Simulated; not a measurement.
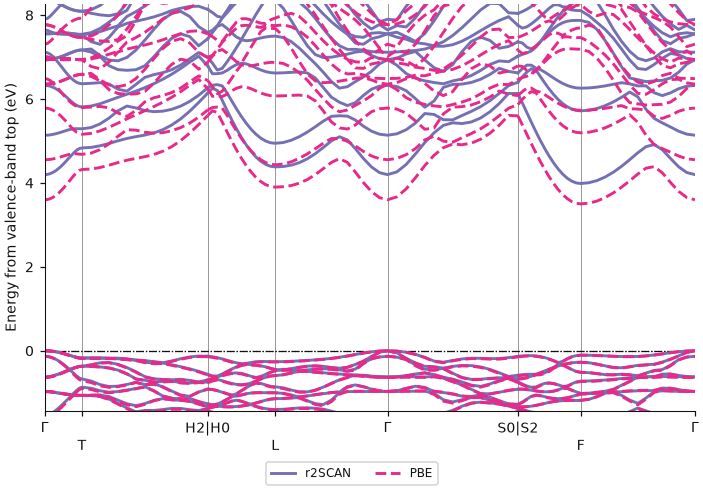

Band structures of SrO, space group R-3m, 6 atoms in the cell, by two methods on the same cell. Each is counted from its own valence-band top.

### How do the methods compare?

r2SCAN gives a gap of 3.99 eV along the path and PBE gives a gap of 3.50 eV along the path. Over the top 3 filled bands the two differ by 0.01 eV on average.

Settings. r2SCAN: DFT r2SCAN, scalar-relativistic, plane waves, PAW, no spin polarisation, 6×6×6 k mesh, 500 eV cutoff, Gaussian smearing of 0.02 eV. PBE: DFT PBE, scalar-relativistic, plane waves, PAW, no spin polarisation, 6×6×6 k mesh, 420 eV cutoff, Gaussian smearing of 0.02 eV.

The structure is an invented one, so it need not be a known or stable phase.

Wall times with 6 atoms in the input: PBE single point, 57 s; r2SCAN single point, 94 s. They ran on one thread of Arm Neoverse V1. Each time covers all that its run computed. The hosts were shared, so the times are rough. The program was a development build.
